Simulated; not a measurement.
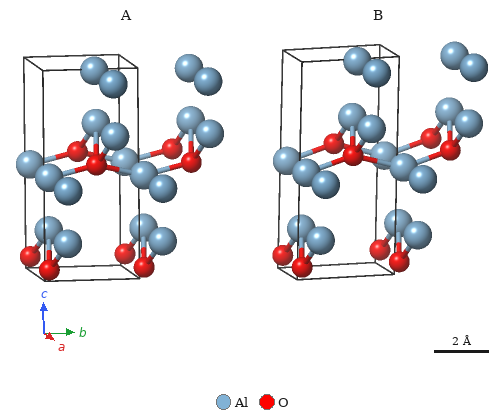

Two geometries of a crystal of Al2O (a generated structure, set up in P1) (coarse preliminary run), drawn at one scale. One is the start of a relaxation, the other its converged end. Style: ball-and-stick. Shown: the cell of the calculation, repeated 2 × 2 × 1 with one cell outlined, slightly off an axis.

These are results of DFT PBE, scalar-relativistic, plane waves, PAW, not measurements. (plane-wave cutoff 420 eV; k-point mesh 6 × 6 × 2; occupations gaussian; smearing width 0.1 eV; no spin polarisation; cell and atoms relaxed; force threshold 0.04 eV/Å; at most 70 steps)

### Which geometry has the lower energy?

Structure B is the relaxed one. Over 5 accepted moves (7 points after the start) the energy falls by 0.258 eV per cell of the calculation. The largest force component goes from 0.63 to 0.0059 eV/Å. The pressure goes from 4.22 to 0.05 GPa. The SCF was repeated twice at an unchanged geometry on a basis and grid sized afresh for the cell, which shifted the energy by 15.0 meV per cell of the calculation at most. The atom that moves furthest relative to the cell is an Al atom (0.13 Å along [3 2 0]). By element the largest moves are Al 0.13 Å, O 0.12 Å. Cell: a 2.886 → 2.854 Å (−1.1 %), b 3.674 → 3.760 Å (+2.3 %), c 7.968 → 8.250 Å (+3.5 %), α 91.1° → 87.9°, β 92.3° → 90.1°, γ 90.7° → 90.0°. Volume +4.8 %. Some distances before and after: Al–O 2.113 → 1.912 Å, Al–O 1.929 → 2.023 Å, Al–O 1.978 → 1.912 Å, Al–O 1.848 → 1.911 Å. Bond angles that change, for instance: Al–O–Al 151.6° → 147.2°, O–Al–O 151.6° → 147.2°, Al–O–Al 107.1° → 111.4°. The space group, which depends on the tolerance, stays P1 (No. 1). The run took 53 s on 1 thread of Arm Neoverse V1, on a shared host, peak memory 0.36 GiB.

Limits of the set-up: the k-point mesh may be coarse for a cell with partly filled bands.
